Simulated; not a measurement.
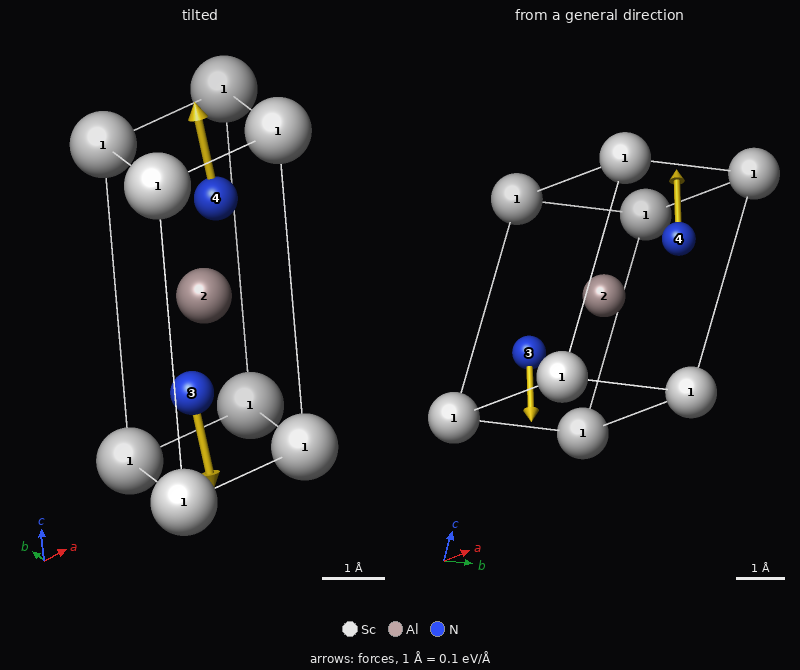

Structure drawing (spheres-only), viewed slightly off an axis and from a general direction. Thin lines show the cell (the run's own, in a reduced setting), with boundary atoms drawn in all their periodic places. The arrows are the computed forces on the atoms.

System: ScAlN₂. Method: DFT, HSE06, plane waves, PAW; a kinetic-energy cutoff of 420 eV, k-points about 0.42 Å⁻¹ apart, no spin polarisation.

Has this structure been optimised to equilibrium?

Answer. No. The atoms still feel forces of up to about 0.13 eV/Å, above a usual threshold of 0.01 to 0.03 eV/Å.

Which atom is furthest from force balance?

Answer. N3 and N4, about 0.13 eV/Å.

Its origin is a structure type filled with these elements by a generator (whether the compound takes this form wasn't checked). The cell was then strained or its atoms displaced on purpose. It went into a calculation with the program.

Run time: the HSE06 single point behind this (4 atoms in its input) needed 2 min (wall time) on 4 threads of Arm Neoverse N1, with a peak memory of 1.8 GiB. The host was shared, so the time is rough. The program was a development build.
